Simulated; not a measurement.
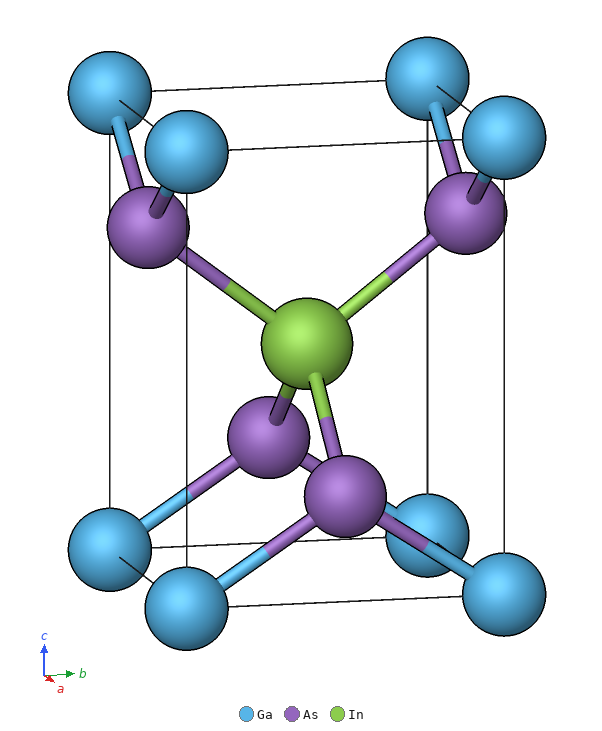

We look at a ball-and-stick model of the crystal slightly off an axis. The parallelepiped is the simulation cell.

Input deck:
```yaml
crystal:
  lattice:
    - [4.1559802728, 0.0, 0.0]
    - [0.0, 4.1559802728, 0.0]
    - [0.0, 0.0, 5.9135166356]
  atoms:
    - { symbol: Ga, position: [0.0, 0.0, 0.0] }
    - { symbol: As, position: [0.0, 0.5, 0.230071355] }
    - { symbol: In, position: [0.5, 0.5, 0.5] }
    - { symbol: As, position: [0.5, 0.0, 0.769928645] }
kpoints:
  mp_grid: { grid: [6, 6, 4] }
  band_path:
    path:
      - [0.0, 0.0, 0.0]
      - [0.0, 0.5, 0.0]
      - [0.5, 0.5, 0.0]
      - [0.0, 0.0, 0.5]
      - [0.0, 0.5, 0.5]
      - [0.5, 0.5, 0.5]
    npoints: 1
hamiltonian:
  xc: pbe
scf:
  occupations: { method: fermi_dirac, width: 0.02 }
  n_extra_bands: 10
magnetization:
  noncollinear: true
  spin_orbit: true
output:
  forces: true
  stress: true
  eigenvalues: true
```
Run as:
```sh
dft run input.yaml --threads 2 --pin off --max-ram 2211MiB --backend cpu --events-out ev --progress --plain --runs-dir out
```

Computed with DFT, PBE with spin-orbit coupling, plane waves, PAW. Settings: plane waves to 420 eV, a 6×6×4 k-point grid, Fermi-Dirac smearing of 0.02 eV, no moments seeded, so the run stays non-magnetic, spinor wavefunctions.

### What is the band gap, if any?

A semiconductor at this level, with a gap of 0.09 eV, direct.

### Give the pressure and its sign.

The computed pressure is 2.4 GPa (compressed: it would expand).

The structure was taken from a structure type filled with these elements by a generator (whether the compound takes this form wasn't checked). Earlier steps of the study may have refined or changed the cell and positions. It went into a calculation with the program.

Run time: the run behind this (4 atoms in its input) took 43 s of wall time on 2 threads of Arm Neoverse V1. The host was shared, so the time is rough. The program was a development build.
